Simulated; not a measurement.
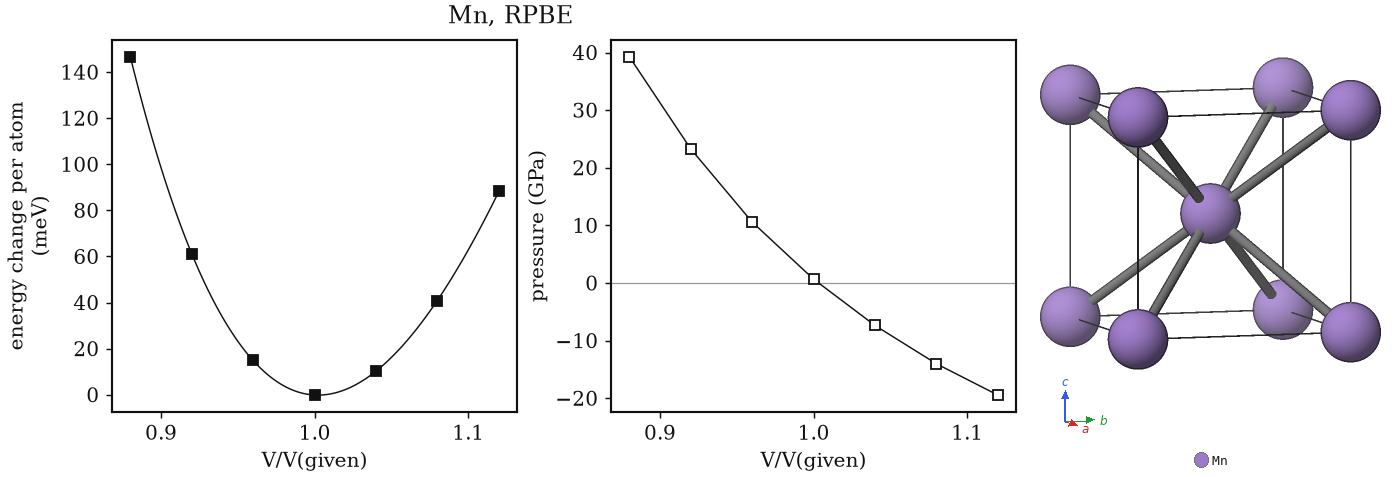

Computed with an electronic-structure code: plane-wave DFT, scalar-relativistic PAW made under PBE with cores redone for the functional, no dispersion; the given relaxed cell is scaled uniformly, energy at zero smearing counts from the unscaled cell, pressure at the given Fermi-Dirac smearing is positive in compression. Level: RPBE, spin-polarised. The state reached is ferromagnetic.

| setting | value |
| --- | --- |
| wave cutoff | 420 eV |
| smearing width | 0.05 eV |
| k mesh | 18×18×18 |

Cell as given: a = 2.439 Å, b = 2.439 Å, c = 2.439 Å, α = 109.47°, β = 109.47°, γ = 109.47°; 1 atom.

**Figure.** Energy change per atom and pressure against V/V(given) for Mn, space group Im-3m (No. 229). The conventional cell is drawn beside the plot.

V(given) is 11.17 Å³/atom.

A third-order Birch–Murnaghan fit gives V0 = 11.19 Å³/atom, B0 = 224 GPa and B′ = 4.4. The energy change per atom is 147 meV at V/V(given) 0.88 and 88 meV at 1.12; the lowest computed point is at V/V(given) 1.00 (0 meV), in a single well. The pressure falls from 39.27 GPa at V/V(given) 0.88 to −19.46 GPa at 1.12, and changes sign near 1.00.

Keep in mind: search for a lower magnetic state is off.

Time and hardware: 7 timed runs behind this (RPBE equation of state) took 2.5 to 3.8 s of wall time each (median 2.7 s), on 2 threads of Arm Neoverse V2. The hosts were shared, so the times are rough. The program was a development build.
